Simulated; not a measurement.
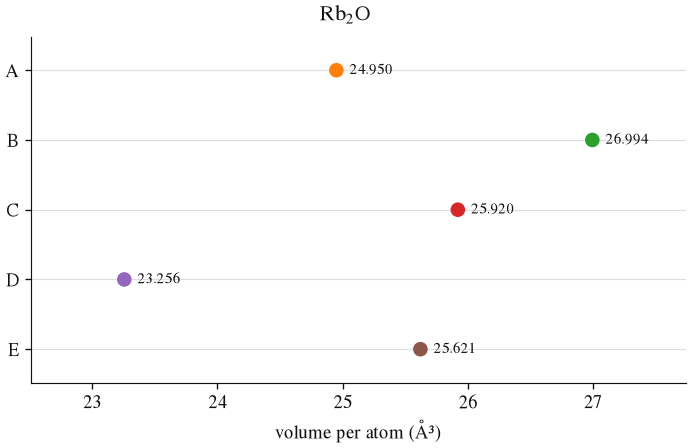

The figure shows the volume per atom by functional for Rb₂O. The labels are replaced by letters. In alphabetical order the cases are: HSE06; LDA; PBE; PBEsol; r2SCAN.

Method: relaxed lattice of one prototype by several density functionals, zero stress, symmetry kept, spin-unpolarised plane waves.

| setting | value |
| --- | --- |
| prototype | antifluorite |
| atoms in cell | 3 |
| periodic directions | 3 |

Question: Which letter stands for which functional?

Answer: A: PBEsol (24.9 Å³); B: PBE (27.0 Å³); C: HSE06 (25.9 Å³); D: LDA (23.3 Å³); E: r2SCAN (25.6 Å³).

Cost: 5 timed runs behind this (inputs of 3 atoms) needed 7 to 45 s of wall time each (median 9.9 s), on 2 threads (processor not recorded). The program was a development build.
